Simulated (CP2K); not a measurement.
## Single-point calculation, with input and output: GaN

The run: single-point calculation of GaN (F-43m, 2 atoms in the cell). Method and program: with the settings of its input (CP2K 2026.2).

The structure was built on a prototype by a generator. The geometry comes from this level: r2SCAN. It belongs to a series of runs on one base structure; here: XC_FUNCTIONAL = BP.

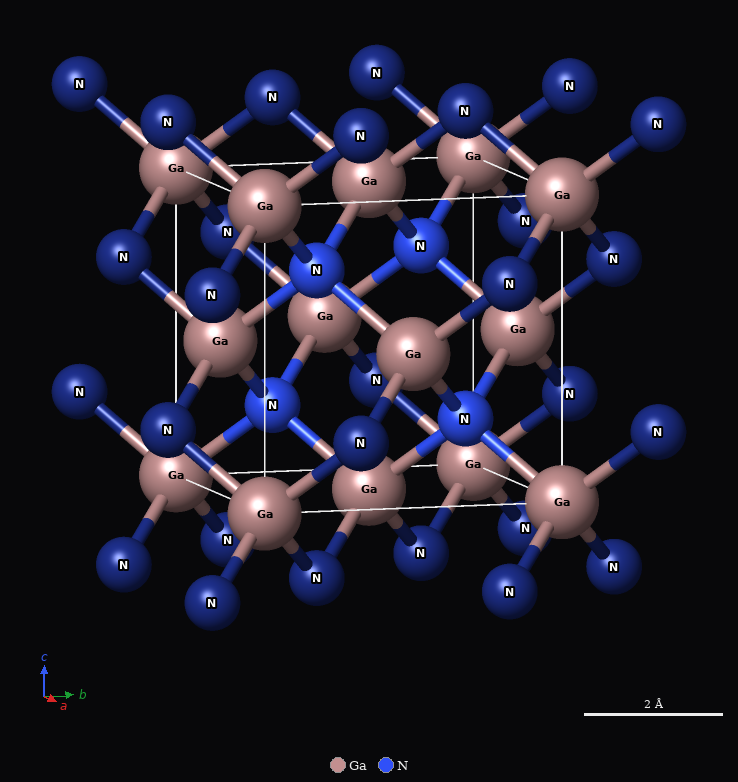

Figure 1. The structure (ball-and-stick view of the cell 4 times as large as that of the calculation, set on its symmetry axes, seen slightly off an axis; neighbours outside the cell are drawn fainter). Near neighbours in the crystal (not all of them lie inside the picture): Ga has 4 N at 1.95 Å; N has 4 Ga at 1.95 Å.

The input
```
&GLOBAL
 PROJECT run
 RUN_TYPE ENERGY_FORCE
 PRINT_LEVEL LOW
&END GLOBAL
&FORCE_EVAL
 METHOD QS
 STRESS_TENSOR ANALYTICAL
 &DFT
  BASIS_SET_FILE_NAME BASIS_MOLOPT
  POTENTIAL_FILE_NAME GTH_POTENTIALS
  &QS
   EXTRAPOLATION USE_GUESS
  &END QS
  &MGRID
   CUTOFF 500
   REL_CUTOFF 50
  &END MGRID
  &XC
   &XC_FUNCTIONAL BP
   &END XC_FUNCTIONAL
  &END XC
  &KPOINTS
   SCHEME MONKHORST-PACK 5 5 5
   SYMMETRY F
   FULL_GRID F
  &END KPOINTS
  &SCF
   ADDED_MOS 8
   EPS_SCF 1e-6
   MAX_SCF 80
   &DIAGONALIZATION
   &END DIAGONALIZATION
   &MIXING
    METHOD BROYDEN_MIXING
    ALPHA 0.3
   &END MIXING
   &SMEAR
    METHOD FERMI_DIRAC
    ELECTRONIC_TEMPERATURE [K] 232
   &END SMEAR
   &PRINT
    &ITERATION_INFO
    &END ITERATION_INFO
   &END PRINT
  &END SCF
  &PRINT
   &BAND_STRUCTURE
    FILE_NAME bands.bs
    ADDED_MOS 6
    &KPOINT_SET
     UNITS B_VECTOR
     SPECIAL_POINT 0.00000000 0.00000000 0.00000000
     NPOINTS 0
    &END KPOINT_SET
    &KPOINT_SET
     UNITS B_VECTOR
     SPECIAL_POINT -0.50000000 -0.50000000 0.00000000
     NPOINTS 0
    &END KPOINT_SET
    &KPOINT_SET
     UNITS B_VECTOR
     SPECIAL_POINT -0.37500000 -0.37500000 0.25000000
     NPOINTS 0
    &END KPOINT_SET
    &KPOINT_SET
     UNITS B_VECTOR
     SPECIAL_POINT -0.37500000 0.00000000 0.37500000
     NPOINTS 0
    &END KPOINT_SET
    &KPOINT_SET
     UNITS B_VECTOR
     SPECIAL_POINT 0.00000000 0.00000000 0.50000000
     NPOINTS 0
    &END KPOINT_SET
    &KPOINT_SET
     UNITS B_VECTOR
     SPECIAL_POINT -0.50000000 -0.25000000 0.25000000
     NPOINTS 0
    &END KPOINT_SET
   &END BAND_STRUCTURE
  &END PRINT
 &END DFT
 &SUBSYS
  &CELL
   A 3.18049919 0.00000000 0.00000000
   B 1.59024960 2.75439310 0.00000000
   C 1.59024960 0.91813103 2.59686671
  &END CELL
  &COORD
   SCALED
   Ga -0.00000000 0.00000000 0.00000000
   N 0.25000000 0.25000000 0.25000000
  &END COORD
  &KIND Ga
   BASIS_SET SZV-MOLOPT-SR-GTH
   POTENTIAL GTH-PBE
  &END KIND
  &KIND N
   BASIS_SET SZV-MOLOPT-SR-GTH
   POTENTIAL GTH-PBE
  &END KIND
 &END SUBSYS
 &PRINT
  &STRESS_TENSOR
  &END STRESS_TENSOR
  &FORCES
  &END FORCES
 &END PRINT
&END FORCE_EVAL
```

Launched with:
```bash
cp2k.psmp -i run.inp
```

The program's output
```
lw7npe

 CP2K| version string:                                       CP2K version 2026.2
 CP2K|            td4 dftd4_v4_2 s_dftd3 mctc-lib tblite sirius libvori libbqb l
 CP2K|            libvdwxc hdf5 trexio greenx
 CP2K| Input file name                                                   run.inp

 GLOBAL| Force Environment number                                              1
 GLOBAL| Cholesky decomposition library                                ScaLAPACK
 GLOBAL| Direct generalized diagonalization requested                          F
 GLOBAL| Matrix multiplication library                                 ScaLAPACK

 GENERATE|  Preliminary Number of Bonds generated:                             0
 GENERATE|  Achieved consistency in connectivity generation.

 *******************************************************************************
 *******************************************************************************
 **                                                                           **
 **     #####                         ##              ##                      **
 **    ##   ##            ##          ##              ##                      **
 **   ##     ##                       ##            ######                    **
 **   ##     ##  ##   ##  ##   #####  ##  ##   ####   ##    #####    #####    **
 **   ##     ##  ##   ##  ##  ##      ## ##   ##      ##   ##   ##  ##   ##   **
 **   ##  ## ##  ##   ##  ##  ##      ####     ###    ##   ######   ######    **
 **    ##  ###   ##   ##  ##  ##      ## ##      ##   ##   ##       ##        **
 **     #######   #####   ##   #####  ##  ##  ####    ##    #####   ##        **
 **           ##                                                    ##        **
 **                                                                           **
 **                                                ... make the atoms dance   **
 **                                                                           **
 **                      J. Chem. Phys. 152, 194103 (2020)                    **
 **                                                                           **
 *******************************************************************************

 *** available. The full set of unoccupied MOs will be used. Use           ***
 *** 'ADDED_MOS -1' to always use all available MOs and to get rid of this ***
 *** warning.                                                              ***

 TOTAL NUMBERS AND MAXIMUM NUMBERS

  Total number of            - Atomic kinds:                                   2
                             - Atoms:                                          2
                             - Shell sets:                                     2
                             - Shells:                                         5
                             - Primitive Cartesian functions:                 11
                             - Cartesian basis functions:                     14
                             - Spherical basis functions:                     13

  Maximum angular momentum of- Orbital basis functions:                        2
                             - Local part of the GTH pseudopotential:          2
                             - Non-local part of the GTH pseudopotential:      4

 SCF PARAMETERS         Density guess:                                    ATOMIC
                        --------------------------------------------------------
                        max_scf:                                              80
                        max_scf_history:                                       0
                        max_diis:                                              4
                        --------------------------------------------------------
                        eps_scf:                                        1.00E-06
                        eps_scf_history:                                0.00E+00
                        eps_diis:                                       1.00E-01
                        eps_eigval:                                     1.00E-05
                        --------------------------------------------------------
                        level_shift [a.u.]:                             0.000000
                        added MOs                                         4    0
                        --------------------------------------------------------
                        Mixing method:                            BROYDEN_MIXING
                                                charge density mixing in g-space
                        --------------------------------------------------------
                        Smear method:                                FERMI_DIRAC
                        Electronic temperature [K]:                        232.0
                        Electronic temperature [a.u.]:                  7.35E-04
                        Accuracy threshold:                             1.00E-10
                        --------------------------------------------------------
                        No outer SCF

 Extrapolation method: initial_guess

 Number of electrons:                                                         18
 Number of occupied orbitals:                                                  9
 Number of molecular orbitals:                                                13

 Number of orbital functions:                                                 13
 Number of independent orbital functions:                                     13

 SCF WAVEFUNCTION OPTIMIZATION

  ------------------------------------------------------------------------------
     1 NoMix/Diag. 0.30E+00    0.3     1.38716891       -84.6197540088 -8.46E+01
     2 Broy./Diag. 0.30E+00    0.4     0.17298817       -83.9998419635  6.20E-01
     3 Broy./Diag. 0.30E+00    0.5     0.07344468       -84.5382422146 -5.38E-01
     4 Broy./Diag. 0.30E+00    0.5     0.00305738       -84.6221611997 -8.39E-02
     5 Broy./Diag. 0.30E+00    0.4     0.00298269       -84.6076633796  1.45E-02
     6 Broy./Diag. 0.30E+00    0.4     0.00004740       -84.6148845430 -7.22E-03
     7 Broy./Diag. 0.30E+00    0.5     0.00004621       -84.6146826130  2.02E-04
     8 Broy./Diag. 0.30E+00    0.4     0.00000184       -84.6148401457 -1.58E-04
     9 Broy./Diag. 0.30E+00    0.4     0.00000071       -84.6148613178 -2.12E-05

  *** SCF run converged in     9 steps ***

  Electronic density on regular grids:        -17.9999999092        0.0000000908
  Core density on regular grids:               17.9999999988       -0.0000000012
  Total charge density on r-space grids:        0.0000000896
  Total charge density g-space grids:           0.0000000896

  Overlap energy of the core charge distribution:               0.00000000567986
  Self energy of the core charge distribution:               -122.14453681889931
  Core Hamiltonian energy:                                     37.11739319345242
  Hartree energy:                                              13.38619845342012
  Exchange-correlation energy:                                -12.97391615142958
  Electronic entropic energy:                                  -0.00000000000000
  Fermi energy:                                                 0.27687477620098

  Total energy:                                               -84.61486131777649
  Total energy (extrapolated to T->0):                        -84.61486131777649

 KPOINTS| Band Structure Calculation
 KPOINTS| Number of k-point sets                                               6
 KPOINTS| Number of added MOs/bands                                            6
 KPOINTS| Number of k-points in set    1                                       1
 KPOINTS| In units of b-vector [2pi/Bohr]
 KPOINTS| Special point     1 not specifi     0.000000     0.000000     0.000000
 KPOINTS| Time for k-point line                                            0.002
 KPOINTS| Number of k-points in set    2                                       1
 KPOINTS| In units of b-vector [2pi/Bohr]
 KPOINTS| Special point     1 not specifi    -0.500000    -0.500000     0.000000
 KPOINTS| Time for k-point line                                            0.002
 KPOINTS| Number of k-points in set    3                                       1
 KPOINTS| In units of b-vector [2pi/Bohr]
 KPOINTS| Special point     1 not specifi    -0.375000    -0.375000     0.250000
 KPOINTS| Time for k-point line                                            0.001
 KPOINTS| Number of k-points in set    4                                       1
 KPOINTS| In units of b-vector [2pi/Bohr]
 KPOINTS| Special point     1 not specifi    -0.375000     0.000000     0.375000
 KPOINTS| Time for k-point line                                            0.001
 KPOINTS| Number of k-points in set    5                                       1
 KPOINTS| In units of b-vector [2pi/Bohr]
 KPOINTS| Special point     1 not specifi     0.000000     0.000000     0.500000
 KPOINTS| Time for k-point line                                            0.001
 KPOINTS| Number of k-points in set    6                                       1
 KPOINTS| In units of b-vector [2pi/Bohr]
 KPOINTS| Special point     1 not specifi    -0.500000    -0.250000     0.250000
 KPOINTS| Time for k-point line                                            0.001

 ENERGY| Total FORCE_EVAL ( QS ) energy [hartree]            -84.614860680858285

 FORCES| Atomic forces [hartree/bohr]
 FORCES|   Atom     x               y               z               |f|
 FORCES|      1 -3.99931517E-05 -2.30595884E-05 -1.62757410E-05   4.89499391E-05
 FORCES|      2  3.76884678E-05  2.17291306E-05  1.53348498E-05   4.61273600E-05
 FORCES| Sum    -2.30468389E-06 -1.33045772E-06 -9.40891211E-07
 FORCES| Total atomic force                                       2.82258071E-06

 STRESS| Analytical stress tensor [bar]
 STRESS|                        x                   y                   z
 STRESS|      x        1.40794400036E+05   8.98775019782E+02   6.35529888851E+02
 STRESS|      y        8.98775019782E+02   1.39753702998E+05   3.61662698861E+02
 STRESS|      z        6.35529888851E+02   3.61662698861E+02   1.39497433773E+05
 STRESS| 1/3 Trace                                             1.40015178936E+05
 STRESS| Determinant                                           2.74463952890E+15

 STRESS| Eigenvectors and eigenvalues of the analytical stress tensor [bar]
 STRESS|                        1                   2                   3
 STRESS| Eigenvalues   1.39233147312E+05   1.39241882844E+05   1.41570506652E+05
 STRESS|      x          -0.576071611980      0.013652688337      0.817285202345
 STRESS|      y           0.653497291077     -0.592911555570      0.470528615312
 STRESS|      z           0.491001821205      0.805151843675      0.332637520735
```

File bands.bs
```
# Set 1: 1 special points, 1 k-points, 13 bands
#  Special point 1          0.00000000     0.00000000     0.00000000  not specified
#  Point 1      Spin 1:     0.00000000     0.00000000     0.00000000       1.00000000
#   Band    Energy [eV]     Occupation
       1    -9.57826163     2.00000000
       2    -7.25760252     2.00000000
       3    -7.25754737     2.00000000
       4    -7.25754717     2.00000000
       5    -6.93185932     2.00000000
       6    -6.93185884     2.00000000
       7     7.01357156     2.00000000
       8     7.01358543     2.00000000
       9     7.01362736     2.00000000
      10     8.95272147     0.00000000
      11    17.54043693     0.00000000
      12    17.54051334     0.00000000
      13    17.54099140     0.00000000
# Set 2: 1 special points, 1 k-points, 13 bands
#  Special point 1         -0.50000000    -0.50000000     0.00000000  not specified
#  Point 1      Spin 1:    -0.50000000    -0.50000000     0.00000000       1.00000000
#   Band    Energy [eV]     Occupation
       1    -8.55623214     2.00000000
       2    -7.17191624     2.00000000
       3    -6.94627088     2.00000000
       4    -6.94623286     2.00000000
       5    -6.85967964     2.00000000
       6    -5.16616904     2.00000000
       7     0.08516349     2.00000000
       8     3.61367394     2.00000000
       9     3.61375591     2.00000000
      10    12.46575750     0.00000000
      11    15.95810453     0.00000000
      12    21.33934496     0.00000000
      13    21.33954472     0.00000000
# Set 3: 1 special points, 1 k-points, 13 bands
#  Special point 1         -0.37500000    -0.37500000     0.25000000  not specified
#  Point 1      Spin 1:    -0.37500000    -0.37500000     0.25000000       1.00000000
#   Band    Energy [eV]     Occupation
       1    -8.58526608     2.00000000
       2    -7.14261560     2.00000000
       3    -6.99673312     2.00000000
       4    -6.98986240     2.00000000
       5    -6.89560970     2.00000000
       6    -4.98345073     2.00000000
       7     0.31140724     2.00000000
       8     1.97760728     2.00000000
       9     4.23963263     2.00000000
      10    14.33823555     0.00000000
      11    16.03053314     0.00000000
      12    19.98433063     0.00000000
      13    20.77128838     0.00000000
# Set 4: 1 special points, 1 k-points, 13 bands
#  Special point 1         -0.37500000     0.00000000     0.37500000  not specified
#  Point 1      Spin 1:    -0.37500000     0.00000000     0.37500000       1.00000000
#   Band    Energy [eV]     Occupation
       1    -8.58524705     2.00000000
       2    -7.14285576     2.00000000
       3    -6.99676599     2.00000000
       4    -6.98959552     2.00000000
       5    -6.89561506     2.00000000
       6    -4.98344057     2.00000000
       7     0.31142313     2.00000000
       8     1.97747253     2.00000000
       9     4.23971157     2.00000000
      10    14.33824540     0.00000000
      11    16.03051713     0.00000000
      12    19.98418304     0.00000000
      13    20.77150057     0.00000000
# Set 5: 1 special points, 1 k-points, 13 bands
#  Special point 1          0.00000000     0.00000000     0.50000000  not specified
#  Point 1      Spin 1:     0.00000000     0.00000000     0.50000000       1.00000000
#   Band    Energy [eV]     Occupation
       1    -8.74086707     2.00000000
       2    -7.16769341     2.00000000
       3    -7.16735933     2.00000000
       4    -6.88555838     2.00000000
       5    -6.88514412     2.00000000
       6    -5.62047174     2.00000000
       7    -0.93767294     2.00000000
       8     5.69935664     2.00000000
       9     5.69952801     2.00000000
      10    12.38063564     0.00000000
      11    17.48746905     0.00000000
      12    19.22921648     0.00000000
      13    19.22953404     0.00000000
# Set 6: 1 special points, 1 k-points, 13 bands
#  Special point 1         -0.50000000    -0.25000000     0.25000000  not specified
#  Point 1      Spin 1:    -0.50000000    -0.25000000     0.25000000       1.00000000
#   Band    Energy [eV]     Occupation
       1    -8.57937273     2.00000000
       2    -7.11378541     2.00000000
       3    -7.07330919     2.00000000
       4    -6.92645715     2.00000000
       5    -6.91784829     2.00000000
       6    -4.85190087     2.00000000
       7     0.48110793     2.00000000
       8     2.54237868     2.00000000
       9     2.70038971     2.00000000
      10    15.53280393     0.00000000
      11    16.10928394     0.00000000
      12    18.76697713     0.00000000
      13    21.22276371     0.00000000
```

Summary

| quantity | value |
| --- | --- |
| outcome | converged |
| space group (tolerance 0.01 Å) | F-43m (216) |
| electrons treated | 18 |
| free energy | −2302.4876 eV |
| band gap | 1.94 eV |
| pressure | 14.00 GPa |
| largest force (length of the vector) | 0.003 eV/Å |
| hardware | 2 threads of Intel Xeon (Granite Rapids), 32 GiB of memory available, shared host |
| wall time | 5.8 s (CPU time 10 s) |
| peak memory | 0.24 GiB |

Notes

Settings noted for this run: XC_FUNCTIONAL = BP. The cell is under a pressure of 14.0 GPa at this level, so it is not at its volume of zero pressure.
